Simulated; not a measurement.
# Calculations on Sn

**1. Relaxation**

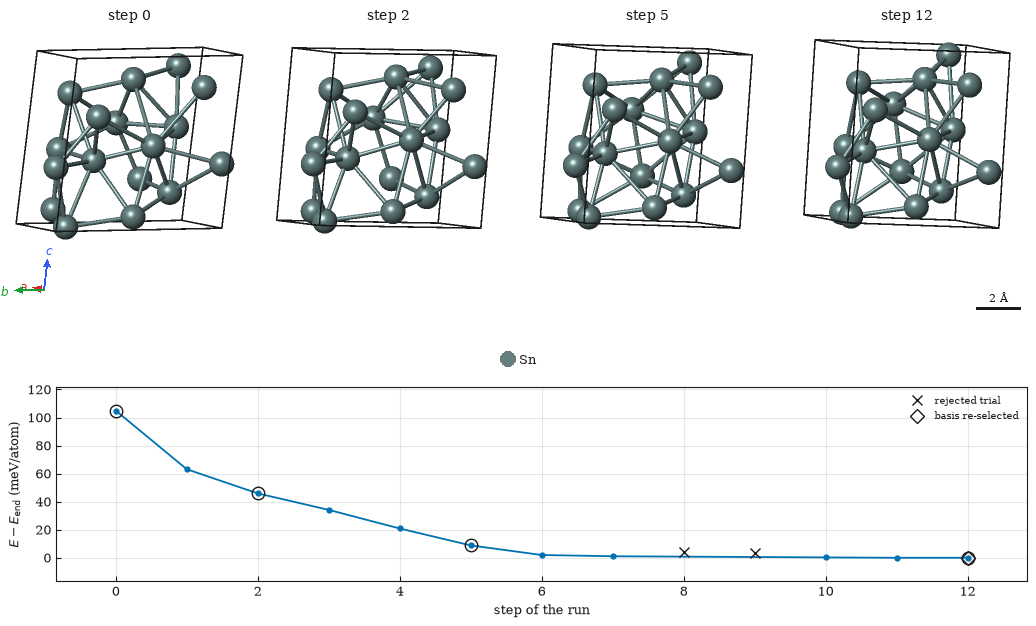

Frames of a relaxation of an amorphous cell of composition Sn (coarse preliminary run), marked on the history of the run. Style: ball-and-stick. Shown: the cell of the calculation, reduced to other axes, from a free direction. Lengths and directions refer to the drawn axes.

Case: the last frame of the dynamics.

The calculation used DFT PBE, scalar-relativistic, plane waves, PAW.

Input
```yaml
crystal:
  lattice:
    - [8.055981, -0.055309, -0.510063]
    - [-0.055309, 7.819387, -0.213999]
    - [-0.510063, -0.213999, 7.997109]
  atoms:
    - { symbol: Sn, position: [0.0625011348, 0.2710832515, 0.4785807766] }
    - { symbol: Sn, position: [0.0080606304, 0.3383518612, 0.8621905499] }
    - { symbol: Sn, position: [0.4692159343, 0.2912192861, 0.4036651817] }
    - { symbol: Sn, position: [0.7677101435, 0.6601165529, 0.854788272] }
    - { symbol: Sn, position: [0.9047265683, 0.8348885171, 0.1759254807] }
    - { symbol: Sn, position: [0.4339602478, 0.8341966612, 0.8381752487] }
    - { symbol: Sn, position: [0.0801839168, 0.9502947569, 0.7993911074] }
    - { symbol: Sn, position: [0.5784863115, 0.8911989273, 0.4965248397] }
    - { symbol: Sn, position: [0.3628061054, 0.186831789, 0.0015416043] }
    - { symbol: Sn, position: [0.2464786053, 0.9656336008, 0.2938275736] }
    - { symbol: Sn, position: [0.6507979689, 0.1581576033, 0.789142769] }
    - { symbol: Sn, position: [0.384124808, 0.4618658629, 0.7104663647] }
    - { symbol: Sn, position: [0.8064367166, 0.2283261852, 0.1537507947] }
    - { symbol: Sn, position: [0.8429824022, 0.5955474926, 0.4971997486] }
    - { symbol: Sn, position: [0.5626365966, 0.6187449292, 0.1963132344] }
    - { symbol: Sn, position: [0.1877331774, 0.5203340846, 0.2133946299] }
  symmetry: { detect: false }
basis:
  ecutwfc: 420
kpoints:
  mp_grid: { grid: [2, 2, 2], shift: [0.5, 0.5, 0.5] }
hamiltonian:
  xc: pbe
scf:
  occupations: { method: gaussian, width: 0.1 }
  lower_state_search: "off"
output:
  forces: true
  stress: true
  eigenvalues: true
relax:
  adjacent_minimum: "off"
  f_tol: 0.04
  max_steps: 70
  cell: { stress_tol: 0.3 }
```

Run as
```bash
dft run input.yaml --threads 2 --pin off --max-ram 5120MiB --backend cpu --events-out ev --progress --plain --runs-dir out
```

Question: What happens along the run?

Answer: The largest moves relative to the cell, 0.89 Å, are those of Sn10 and Sn14. Sn14 goes roughly along [−2 −3 −1]. The volume changes by −3.5 %, with a 7.823 → 8.154 Å (+4.2 %), b 8.016 → 7.300 Å (−8.9 %), c 8.072 → 8.131 Å (+0.7 %), α 97.3° → 90.8°, β 90.7° → 91.0°, γ 93.1° → 92.0°. Among the contacts that change: Sn6–Sn10 4.608 → 3.186 Å, Sn8–Sn13 4.453 → 3.211 Å, Sn7–Sn10 4.434 → 3.376 Å, Sn12–Sn15 4.096 → 3.224 Å. Bond angles that change, for instance: Sn6–Sn8–Sn10 96.1° → 59.9°, Sn1–Sn14–Sn15 114.5° → 148.9°, Sn5–Sn10–Sn9 107.3° → 75.8°. The energy falls by 105 meV per atom in 9 accepted moves (12 points after the start). Largest force component left free by the constraints: 0.67 eV/Å at the start, 0.021 eV/Å at the end. The pressure goes from 0.38 to 0.00 GPa. The line search rejected the trial steps at points 8, 9 of the run, counted from 0. The SCF was repeated once at an unchanged geometry on a basis and grid sized afresh for the cell, which shifted the energy by less than 0.05 meV per atom at most. Energy changes below include the shifts from bases selected anew. From step 0 to 2: Sn14 moves most (0.38 Å), volume −2.5 %, energy −59.0 meV per atom. From step 2 to 5: Sn10 moves most (0.56 Å), volume −0.8 %, energy −37.1 meV per atom. From step 5 to 12: Sn5 moves most (0.25 Å), volume −0.3 %, energy −8.8 meV per atom.

```tsv
step	E − E(0), meV/atom	largest force component, eV/Å	pressure, GPa	volume, Å³/atom	note
0	0.00	0.6708	0.38	31.333	
1	-41.79	0.2679	-0.31	31.146	
2	-59.02	0.2537	0.15	30.549	
3	-70.76	0.2143	0.01	30.494	
4	-84.03	0.2320	-0.07	30.425	
5	-96.09	0.1466	-0.01	30.303	
6	-102.94	0.0772	-0.01	30.305	
7	-103.82	0.0477	-0.06	30.327	
8	-100.73	0.1217	0.02	30.242	rejected
9	-101.70	0.1985	0.21	30.138	rejected
10	-104.65	0.0350	0.00	30.253	
11	-104.92	0.0208	0.01	30.224	
12	-104.91	0.0208	0.00	30.224	same geometry, new basis
```

Limits of the set-up: the periodic images lie only 7.8 Å apart, so the values are limited by the cell's size.

**2. Dynamics**

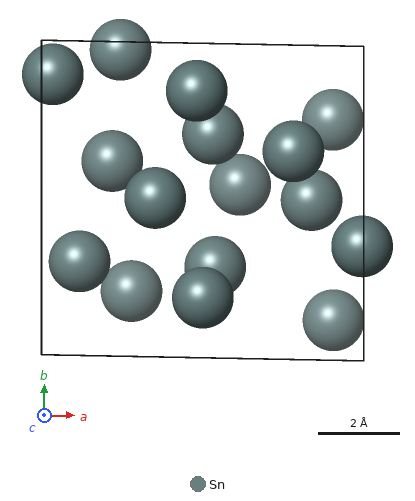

Starting frame of a dynamics run of an amorphous cell of composition Sn (16 atoms in the cell). A spheres-only model of the simulation cell, seen along the c axis.

These are results of DFT PBE, scalar-relativistic, plane waves, PAW, not measurements.

The input:
```yaml
crystal:
  lattice:
    - [8.055981, -0.055309, -0.510063]
    - [-0.055309, 7.819387, -0.213999]
    - [-0.510063, -0.213999, 7.997109]
  atoms:
    - { symbol: Sn, position: [0.1181544502, 0.2991890479, 0.4437488303] }
    - { symbol: Sn, position: [0.9949213793, 0.3639777024, 0.8611026627] }
    - { symbol: Sn, position: [0.5390488529, 0.2897129955, 0.4315440579] }
    - { symbol: Sn, position: [0.7816288223, 0.6622090455, 0.7865411887] }
    - { symbol: Sn, position: [0.9042070544, 0.7646953431, 0.1207829965] }
    - { symbol: Sn, position: [0.4816973672, 0.8488066702, 0.8714936858] }
    - { symbol: Sn, position: [0.0353128042, 0.8923488625, 0.694314194] }
    - { symbol: Sn, position: [0.532104603, 0.7129072855, 0.5143006313] }
    - { symbol: Sn, position: [0.2793555672, 0.2077601848, 0.0923381653] }
    - { symbol: Sn, position: [0.2454260076, 0.9746821665, 0.3809934773] }
    - { symbol: Sn, position: [0.5007240032, 0.1912548157, 0.7965956562] }
    - { symbol: Sn, position: [0.3529151366, 0.5054377649, 0.7368826856] }
    - { symbol: Sn, position: [0.9060025618, 0.1272761847, 0.1259349999] }
    - { symbol: Sn, position: [0.8380687273, 0.5082639285, 0.4699364446] }
    - { symbol: Sn, position: [0.616491628, 0.5522237454, 0.1252398051] }
    - { symbol: Sn, position: [0.2196622249, 0.6202699053, 0.3061262243] }
  symmetry: { detect: false }
basis:
  ecutwfc: 320
  xc_grid: 1
kpoints:
  mp_grid: { grid: [1, 1, 1], shift: [0.25, 0.25, 0.25] }
hamiltonian:
  xc: pbe
scf:
  occupations: { method: fermi_dirac, width: 0.0776 }
  lower_state_search: "off"
  convergence: { dr2_threshold: 1.0e-05 }
output:
  forces: true
  stress: true
md:
  timestep: 3.0
  n_steps: 24
  ensemble: nvt_langevin
  friction: 0.03
  temperature: 900.0
  initial_velocities: maxwell_boltzmann
  seed: 94666
```

Launched with:
```bash
dft run input.yaml --threads 2 --pin off --max-ram 5120MiB --backend cpu --events-out ev --progress --plain --runs-dir out
```

**Predict how the run goes.**

The mean temperature in the second half is 1273 K (standard deviation 137 K). That is still far from the set 900 K: the thermostat hasn't settled it within this run. The temperature is still climbing (977 K in the second quarter, 1394 K in the last), so the run isn't equilibrated. The potential energy in the second half lies on average 26.7 meV per atom below the first frame. The mean pressure there is 5.4 GPa. In the second half of the run the atoms are, in the root-mean-square, this far from where they began (common drift taken out): Sn 0.19 Å. The run lasts only 72 fs, too short to tell vibration from diffusion.

Along the run (each row but the first and the last is the mean over the interval that it begins):

```csv
time (fs),potential energy (meV/atom),T (K),p (GPa)
0.0,0.0,844,5.4
9.0,0.8,942,5.5
18.0,-2.3,993,5.5
27.0,-8.2,962,5.5
36.0,-16.1,1138,5.5
45.0,-24.8,1163,5.4
54.0,-28.9,1368,5.5
63.0,-33.8,1390,5.4
72.0,-36.4,1378,5.3
```

The paths of the atoms, magnified 2 times:

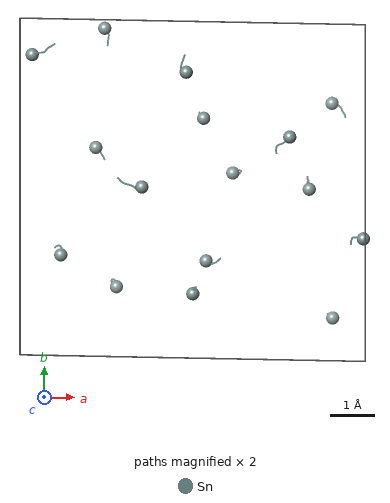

Limits of the set-up: the cutoff lies below the recommended one; the periodic images lie only 7.8 Å apart, so the values are limited by the cell's size.

**3. Dynamics**

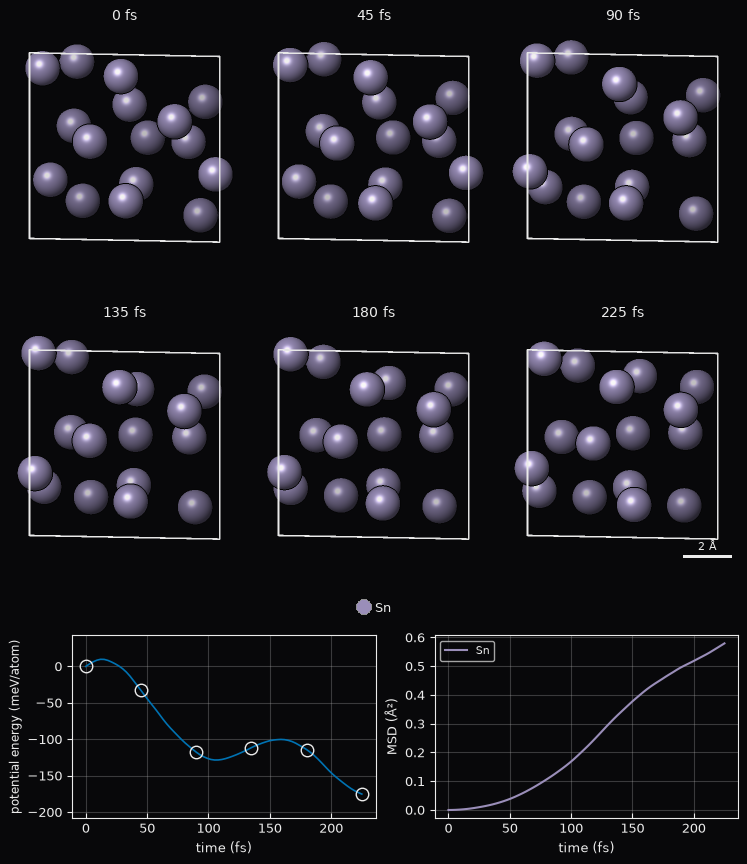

First-principles dynamics of an amorphous cell of composition Sn (16 atoms in the cell), 225 fs long. Frames and the history of the run. The picture is a spheres-only view of the simulation cell, seen along the c axis. Atoms that leave the cell re-enter on the other side.

Level of theory: DFT PBE, scalar-relativistic, plane waves, PAW. Settings: plane-wave cutoff 420 eV; k-point mesh 1 × 1 × 1; Fermi-Dirac smearing 0.0776 eV; volume 1.12 times that of the reference cell; set temperature 900 K; time step 3 fs.

Q: Describe the run.

A: The mean temperature in the second half is 1267 K (standard deviation 197 K). That is above the set 900 K, because the structure releases potential energy faster than the thermostat removes it. The temperature is still falling (1553 K in the second quarter, 1257 K in the last), so the run isn't equilibrated. The potential energy still changes at the end, so equilibrium isn't shown. The potential energy in the second half lies on average 126 meV per atom below the first frame. The mean pressure there is 3.0 GPa. In the second half of the run the atoms are, in the root-mean-square, this far from where they began (common drift taken out): Sn 0.65 Å. Against the typical shortest distance between atoms in the first frame, about 2.8 Å these are large excursions, but over 225 fs one can't yet tell strong vibration from the start of diffusion.

Limits of the set-up: the periodic images lie only 7.8 Å apart, so the values are limited by the cell's size.

Cost: 8.2 min on 2 threads of Intel(R) Xeon(R) Processor @ 2.50GHz (Skylake/Cascade Lake), on a shared host, peak memory 0.71 GiB.
